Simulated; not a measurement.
# CdBr2: band-structure calculation (part 2 of 2)

The same run, continued: CdBr2 (I-42d, 6 atoms in the cell); DFT, r2SCAN+rVV10, plane waves, PAW, no spin polarisation; cutoff 500 eV, 8×8×8 k-mesh, Fermi–Dirac smearing of 0.03 eV. The structure was built on a prototype by a generator. The geometry comes from this level: r2scan-rvv10.

Geometry of the input (Å; fractional positions):
```
-2.8845  2.8845  5.8683
2.8845  -2.8845  5.8683
2.8845  2.8845  -5.8683
Cd 0.0000  0.0000  0.0000
Cd 0.7500  0.2500  0.5000
Br 0.3750  0.4043  0.5293
Br 1.1543  0.6250  1.0293
Br 0.5957  0.1250  -0.0293
Br 0.8750  -0.1543  0.4707
```

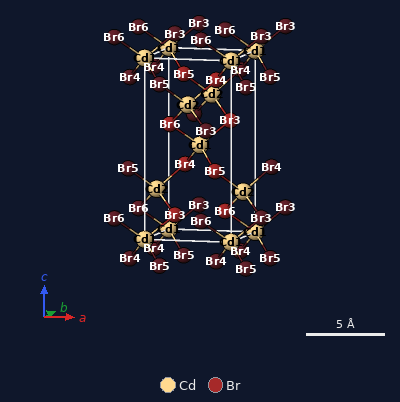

*The structure as given in the input (ball-and-stick view of the cell 2 times as large as that of the calculation, set on its symmetry axes, seen slightly off an axis; neighbours outside the cell are drawn fainter; atoms are numbered from 1 in the order of the input).*

File bands.tsv, continued:
```
0.000000	-105.169482	-105.169476	-65.340987	-65.340987	-65.340844	-65.340844	-65.338127	-65.337793	-15.683138	-15.281567	-15.250454	-15.250454	-8.918038	-8.852534	-8.852534	-8.675866	-8.664463	-8.602803	-8.564486	-8.507501	-8.507501	-8.498344	-5.259917	-4.343439	-3.424862	-3.357669	-3.303517	-3.303517	-3.115897	-2.619864	-2.619864	-1.562662	-1.562662	-1.537687	1.469016	3.730962	4.029680	5.388304	5.388304
0.770132	-105.169476	-105.169476	-65.340918	-65.340918	-65.340914	-65.340914	-65.337957	-65.337957	-15.370596	-15.370596	-15.359120	-15.359120	-8.879060	-8.879060	-8.722863	-8.722863	-8.627115	-8.627115	-8.585162	-8.585162	-8.505390	-8.505390	-5.198930	-5.198930	-3.844746	-3.844746	-3.013977	-3.013977	-2.292002	-2.292002	-1.901780	-1.901780	-1.842291	-1.842291	2.873174	2.873174	5.721760	5.721761	6.227827
1.037807	-105.169485	-105.169485	-65.340920	-65.340920	-65.340915	-65.340915	-65.337959	-65.337959	-15.370412	-15.370412	-15.359336	-15.359336	-8.879201	-8.879201	-8.722598	-8.722598	-8.623936	-8.623936	-8.586602	-8.586602	-8.507871	-8.507871	-5.168512	-5.168512	-4.001148	-4.001148	-2.593679	-2.593679	-2.540619	-2.540619	-1.906663	-1.906663	-1.894979	-1.894979	2.916536	2.916536	5.591205	5.591205	6.516886
1.582373	-105.169488	-105.169477	-65.340998	-65.340929	-65.340905	-65.340833	-65.338043	-65.337877	-15.454321	-15.427644	-15.303854	-15.284289	-8.899511	-8.843336	-8.776050	-8.729982	-8.658999	-8.645133	-8.583875	-8.562833	-8.529907	-8.488250	-4.916494	-4.557263	-3.801053	-3.397785	-3.232371	-2.860777	-2.762454	-2.663228	-2.427183	-2.273528	-1.996772	-1.867412	3.124118	3.776483	4.970645	5.563501	5.636584
2.189169	-105.169494	-105.169494	-65.341010	-65.341010	-65.340823	-65.340823	-65.337966	-65.337966	-15.485387	-15.485387	-15.250903	-15.250903	-8.789884	-8.789884	-8.781486	-8.781486	-8.684588	-8.684588	-8.602721	-8.602721	-8.547120	-8.547120	-4.873707	-4.873707	-3.041735	-3.041735	-2.982610	-2.982610	-2.702007	-2.702007	-2.352171	-2.352171	-1.980170	-1.980170	2.946158	2.946158	4.021031	4.021031	5.169609
2.602162	-105.169493	-105.169477	-65.341002	-65.340961	-65.340873	-65.340829	-65.338013	-65.337910	-15.421783	-15.410806	-15.380004	-15.258693	-8.870591	-8.814770	-8.812447	-8.720365	-8.669296	-8.621105	-8.602067	-8.570500	-8.562451	-8.511452	-4.843037	-4.662668	-3.545891	-3.311954	-3.235241	-2.946948	-2.769016	-2.716263	-2.484067	-2.195035	-2.043425	-1.838741	3.207759	3.612667	4.538795	5.025867	6.174850
3.198690	-105.169493	-105.169477	-65.341002	-65.340961	-65.340873	-65.340829	-65.338013	-65.337910	-15.421783	-15.410806	-15.380004	-15.258693	-8.870591	-8.814770	-8.812447	-8.720365	-8.669296	-8.621105	-8.602067	-8.570500	-8.562451	-8.511452	-4.843037	-4.662668	-3.545891	-3.311954	-3.235241	-2.946948	-2.769016	-2.716263	-2.484067	-2.195035	-2.043425	-1.838741	3.207759	3.612667	4.538795	5.025867	6.174851
3.611683	-105.169488	-105.169488	-65.340953	-65.340953	-65.340883	-65.340883	-65.337960	-65.337960	-15.383444	-15.383444	-15.347906	-15.347906	-8.871673	-8.871673	-8.725710	-8.725710	-8.643345	-8.643345	-8.577171	-8.577171	-8.519979	-8.519979	-5.088182	-5.088182	-3.777234	-3.777234	-3.000487	-3.000487	-2.414496	-2.414496	-1.985922	-1.985922	-1.884130	-1.884130	2.991292	2.991292	5.659437	5.659437	6.039652
4.208210	-105.169488	-105.169488	-65.340953	-65.340953	-65.340883	-65.340883	-65.337960	-65.337960	-15.383444	-15.383444	-15.347906	-15.347906	-8.871673	-8.871673	-8.725710	-8.725710	-8.643345	-8.643345	-8.577171	-8.577171	-8.519979	-8.519979	-5.088182	-5.088182	-3.777234	-3.777234	-3.000487	-3.000487	-2.414496	-2.414496	-1.985922	-1.985922	-1.884130	-1.884130	2.991292	2.991292	5.659437	5.659437	6.039652
```

File rho_z.tsv:
```
# z_ang	rho[e/angstrom^3]
# format = dft-planar-average/11
# lattice	-2.884493553	2.884493553	5.868297251
# lattice	2.884493553	-2.884493553	5.868297251
# lattice	2.884493553	2.884493553	-5.868297251
# sites	6
# site	48	0.000000000	0.000000000	0.000000000
# site	48	0.000000000	2.884493553	2.934148626
# site	35	1.611324771	1.442246776	1.467074313
# site	35	1.442246776	4.495818323	4.401222938
# site	35	-1.442246776	1.273168782	4.401222938
# site	35	-1.611324771	4.326740329	1.467074313
0.000000	6.082759e-1
0.119114	6.002882e-1
0.238228	5.771557e-1
0.357343	5.412116e-1
0.476457	4.958655e-1
0.595571	4.450306e-1
0.714685	3.925561e-1
0.833800	3.417804e-1
0.952914	2.952582e-1
1.072028	2.546633e-1
1.191142	2.208395e-1
1.310257	1.939662e-1
1.429371	1.737886e-1
1.548485	1.598550e-1
1.667599	1.517114e-1
1.786713	1.490353e-1
1.905828	1.517114e-1
2.024942	1.598550e-1
2.144056	1.737886e-1
2.263170	1.939662e-1
2.382285	2.208395e-1
2.501399	2.546633e-1
2.620513	2.952582e-1
2.739627	3.417804e-1
2.858742	3.925561e-1
2.977856	4.450306e-1
3.096970	4.958655e-1
3.216084	5.412116e-1
3.335198	5.771557e-1
3.454313	6.002882e-1
3.573427	6.082759e-1
3.692541	6.002882e-1
3.811655	5.771557e-1
3.930770	5.412116e-1
4.049884	4.958655e-1
4.168998	4.450306e-1
4.288112	3.925561e-1
4.407226	3.417804e-1
4.526341	2.952582e-1
4.645455	2.546633e-1
4.764569	2.208395e-1
4.883683	1.939662e-1
5.002798	1.737886e-1
5.121912	1.598550e-1
5.241026	1.517114e-1
5.360140	1.490353e-1
5.479255	1.517114e-1
5.598369	1.598550e-1
5.717483	1.737886e-1
5.836597	1.939662e-1
5.955711	2.208395e-1
6.074826	2.546633e-1
6.193940	2.952582e-1
6.313054	3.417804e-1
6.432168	3.925561e-1
6.551283	4.450306e-1
6.670397	4.958655e-1
6.789511	5.412116e-1
6.908625	5.771557e-1
7.027740	6.002882e-1
```

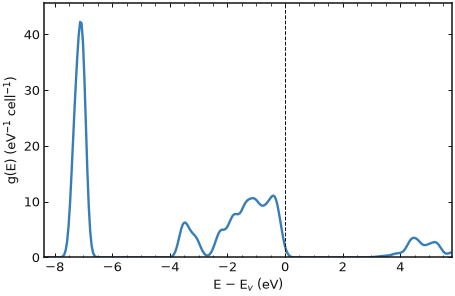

*Density of states (the curve is built from the levels of the k mesh with Gaussians 0.3 eV wide, which also blur the band edges), with energies from the valence-band top.*

There is a gap of 3.01 eV on the k-point mesh. Small ripples come from the finite k-point mesh.

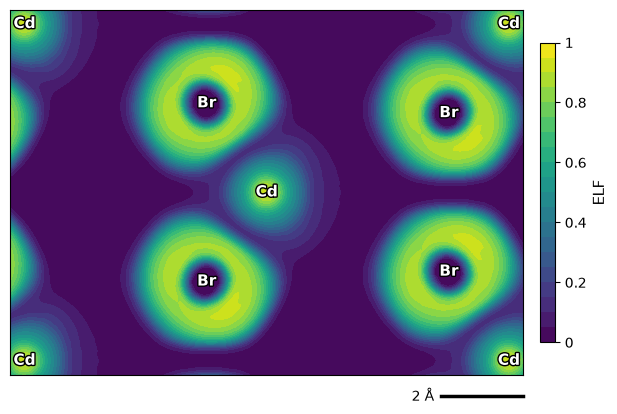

*ELF on the (110) plane of the conventional cell.*

Cd–Br (2.61 Å): the ELF peaks at about 0.85 in the valence shell of Br, 0.8 Å from its nucleus, and drops to about 0.15 between the two atoms. The strong features right at Cd lie inside the PAW spheres (semicore, d or f shells) and say nothing about bonding. In a PAW calculation such maps are meaningful between the atoms, not at the nuclei.

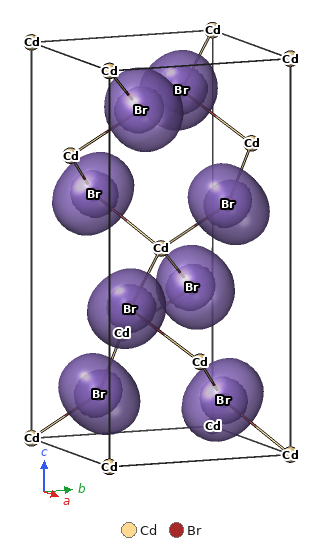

*Isosurface of the ELF at 0.8 (purple), seen slightly off an axis. Core shells and regions of very low density are left out. Sticks mark near contacts. The outline is the cell set on symmetry axes.*

Profiles from the grid: Cd–Br (2.61 Å): the ELF peaks at about 0.85 in the valence shell of Br, 0.8 Å from its nucleus, and drops to about 0.15 between the two atoms.

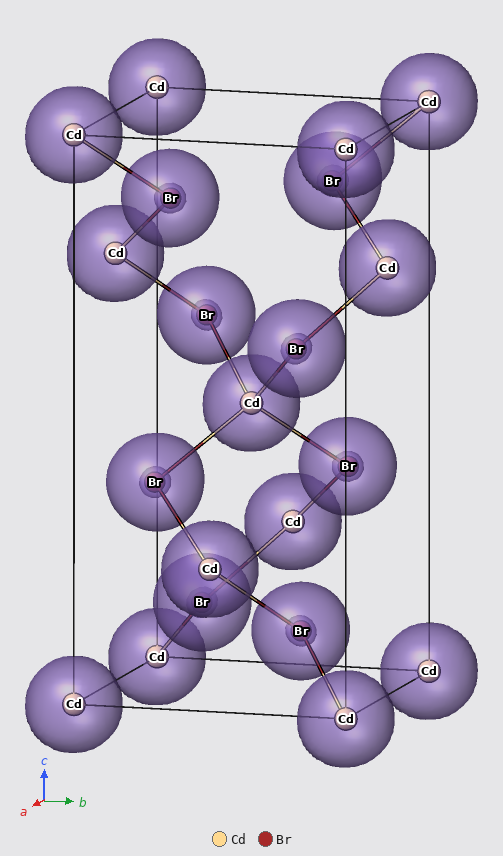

*Isosurface of the valence electron density at 0.6 e/Å³ (purple), seen slightly off an axis. Sticks mark near contacts. The outline is the cell set on symmetry axes.*

At this value the density breaks into separate islands; it holds about 70 % of the electrons treated as valence (semicore included). It is pinched off along the Cd–Br (2.61 Å) contacts. On the grid the lowest density along these lines, outside the cores, is 0.37 e/Å³ (Cd–Br, 2.61 Å).

Timing: the r2SCAN+rVV10 single point behind this (6 atoms in its input) needed 45 s (wall time) on 2 threads of AMD EPYC 7R13 (Zen 3), with a peak memory of 1.7 GiB. Launch command: `dft run input.yaml --threads 2 --pin off --max-ram 20275MiB --backend cpu --events-out ev --progress --plain --runs-dir out`. The host was shared, and the program was a development build.
